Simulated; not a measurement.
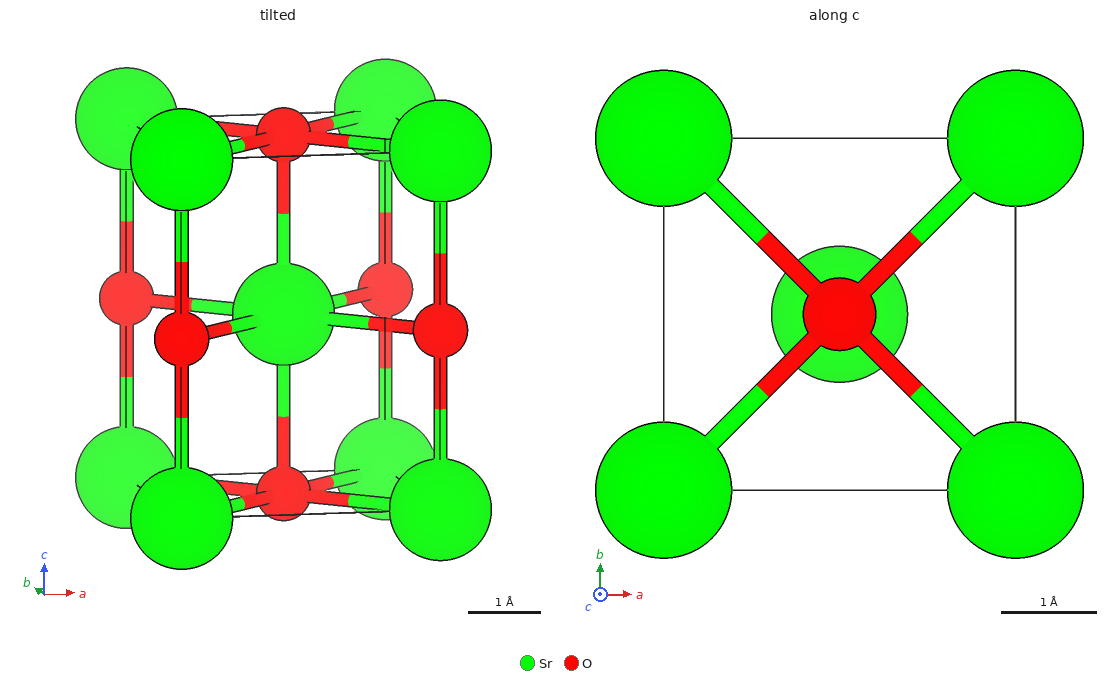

The structure above is drawn in ball-and-stick style and viewed slightly off an axis and along the c axis. One conventional unit cell is framed, with atoms on its boundary repeated.

SrO, space group I4/mmm (No. 139), a = 3.721 Å, b = 3.721 Å, c = 5.108 Å, α = 90.00°, β = 90.00°, γ = 90.00°. The cell started as a structure type filled with these elements by a generator (whether the compound takes this form wasn't checked). The cell was then strained or its atoms displaced on purpose. It was the input of a calculation with the program.

This one geometry was computed with an electronic-structure code (DFT, plane waves, PAW) at four levels of theory: PBE, HSE06, r2SCAN with spin-orbit coupling and r2SCAN. It was relaxed with r2SCAN and then strained.

Question: Which level gives the highest pressure at this volume, and what does that say about its equilibrium volume?

Answer: Highest: PBE (-0.6 GPa), which points to the largest equilibrium volume. Lowest, with the smallest volume: HSE06 (-2.7 GPa), r2SCAN with spin-orbit coupling (-2.4 GPa) and r2SCAN (-2.4 GPa). Levels within 0.5 GPa of each other can't be told apart.

Question: How does the band gap change with the level of theory?

Answer: PBE: a gap of 3.19 eV, indirect; r2SCAN with spin-orbit coupling: a gap of 3.66 eV, indirect; r2SCAN: a gap of 3.67 eV, indirect; HSE06: a gap of 4.67 eV, indirect.

Question: Collect the results in a table.

Answer:
| level | cutoff (eV) | k-mesh of the run's cell | gap (eV) | pressure (GPa) |
| --- | --- | --- | --- | --- |
| PBE | 420 | 8×8×8 | 3.19 | -0.6 |
| HSE06 | 420 | 6×6×6 | 4.67 | -2.7 |
| r2SCAN with spin-orbit coupling | 500 | 8×8×8 | 3.66 | -2.4 |
| r2SCAN | 500 | 8×8×8 | 3.67 | -2.4 |

Gaps are taken on the k-mesh, the band path or extra points of each run.

Timing: 4 timed runs behind this (inputs of 2 atoms) took 0.77 to 18 s of wall time each, on 2 threads of AMD EPYC 7R13 (Zen 3), plus one NVIDIA H100 GPU for 2 of the runs. Of these: PBE single point, 0.77 s on 2 threads; r2SCAN single point, 1.9 s on 2 threads; HSE06 single point, 18 s on one NVIDIA H100 GPU, with 2 threads. The times give a sense of scale, and aren't a controlled comparison. The hosts were shared, so the times are rough. The program was a development build.
